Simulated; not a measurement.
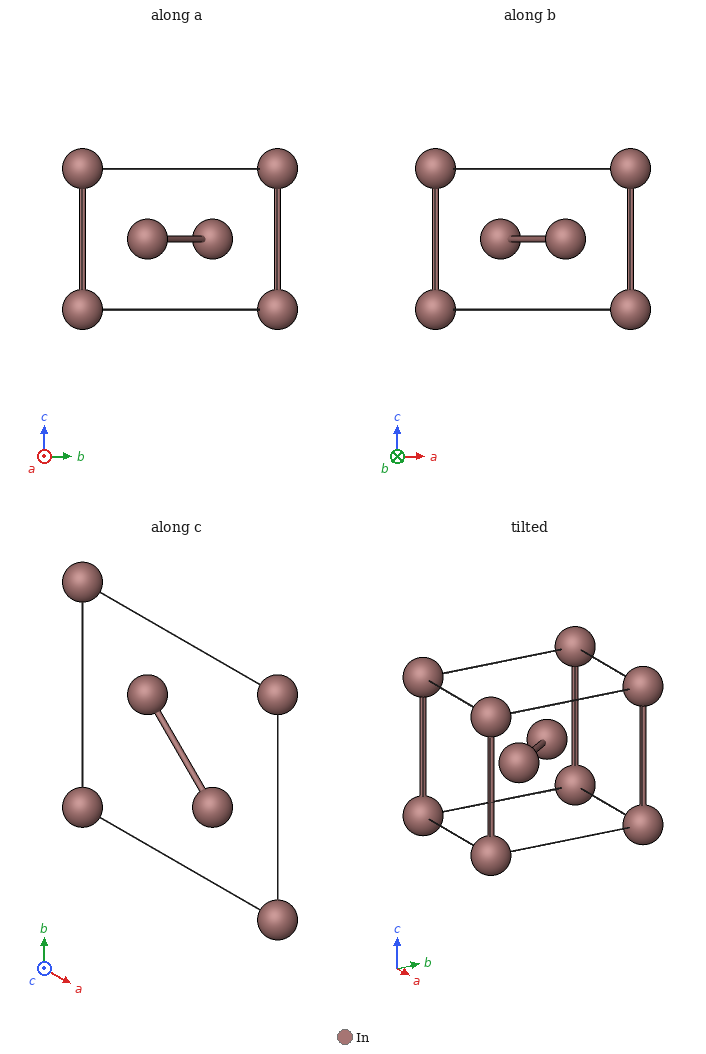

Shown here is a ball-and-stick view of the crystal, taken along the a axis, along the b axis, along the c axis and slightly off an axis. Thin lines show the conventional unit cell, with boundary atoms drawn in all their periodic places.

Lattice parameters: a = 5.511 Å, b = 5.511 Å, c = 3.448 Å, α = 90.00°, β = 90.00°, γ = 120.00°. Put a along x and b in the xy plane.

**Reconstruct the structure as a POSCAR file.**

```
In
1.0
     5.511    0.000    0.000
    -2.755    4.773    0.000
     0.000    0.000    3.448
In
3
Direct
  0.0000 0.0000 0.0000
  0.3333 0.6667 0.5000
  0.6667 0.3333 0.5000
```

It goes back to a structure type filled with this element by a generator (whether the element takes this form wasn't checked). Earlier steps of the study may have refined or changed the cell and positions. It was run through an electronic-structure code as a DFT input.

Time and hardware: the BLYP equation of state behind this (3 atoms in its input) took 4.2 s (wall time) on 2 threads of Arm Neoverse V2. The host was shared, so the time is rough. The program was a development build.
